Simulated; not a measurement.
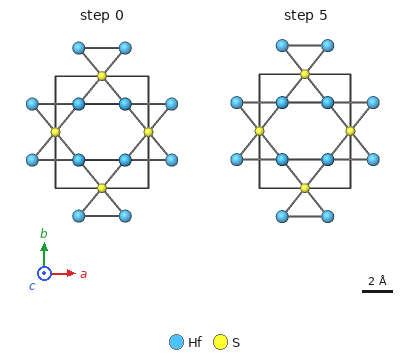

The structure of crystalline Hf2S (a generated structure, set up in Cmmm) before (left) and after (right) a relaxation, at one scale.

The picture is a ball-and-stick view of the conventional cell (2 times the calculation's cell), seen along the c axis. Lengths and directions refer to the drawn axes.

Computed with DFT PBE, scalar-relativistic, plane waves, PAW.

The input:
```yaml
crystal:
  lattice:
    - [3.1351791098, -3.7789005472, 0.0]
    - [3.1351791098, 3.7789005472, 0.0]
    - [0.0, 0.0, 3.1488454341]
  atoms:
    - { symbol: Hf, position: [0.0, 0.5, 0.0] }
    - { symbol: Hf, position: [0.5, 0.0, 0.0] }
    - { symbol: S, position: [0.5, 0.5, 0.0] }
basis:
  ecutwfc: 420
kpoints:
  mp_grid: { grid: [10, 10, 14] }
hamiltonian:
  xc: pbe
scf:
  occupations: { method: gaussian, width: 0.1 }
output:
  forces: true
  stress: true
  eigenvalues: true
relax:
  adjacent_minimum: "off"
  f_tol: 0.01
  max_steps: 80
  cell: { stress_tol: 0.05 }
```

Command:
```bash
dft run input.yaml --threads 1 --pin off --max-ram 2560MiB --backend cpu --events-out ev --progress --plain --runs-dir out
```

> What changed between the two?

The atoms keep their places relative to the cell (all moves are under 0.005 Å). Cell: a 6.270 → 6.135 Å (−2.2 %), b 7.558 → 7.686 Å (+1.7 %), c 3.149 → 3.146 Å (−0.1 %). Volume −0.6 %. Near-neighbour distances that change, for instance: Hf1–Hf2 3.135 → 3.067 Å. Among the angles between lasting bonds that change: Hf1–S3–Hf2 100.6° → 102.8°, Hf1–S3–Hf2 79.4° → 77.2°. The space group stays Cmmm (No. 65). After 4 accepted moves (5 points after the start) the energy has fallen by 2.9 meV per atom. All forces vanish by symmetry, so only the cell relaxes. Pressure: −0.73 GPa at the start and 0.00 GPa at the end. At 1 point the geometry stayed and the basis and grid were re-selected for the new cell (energy shift of less than 0.05 meV per atom at most each time).

Timing: the PBE cell relaxation behind this (3 atoms in its input) took 3.2 min of wall time on one thread of Intel Xeon Platinum 8259CL (Skylake/Cascade Lake), with a peak memory of 0.77 GiB. The host was shared with other jobs. The program was a development build.
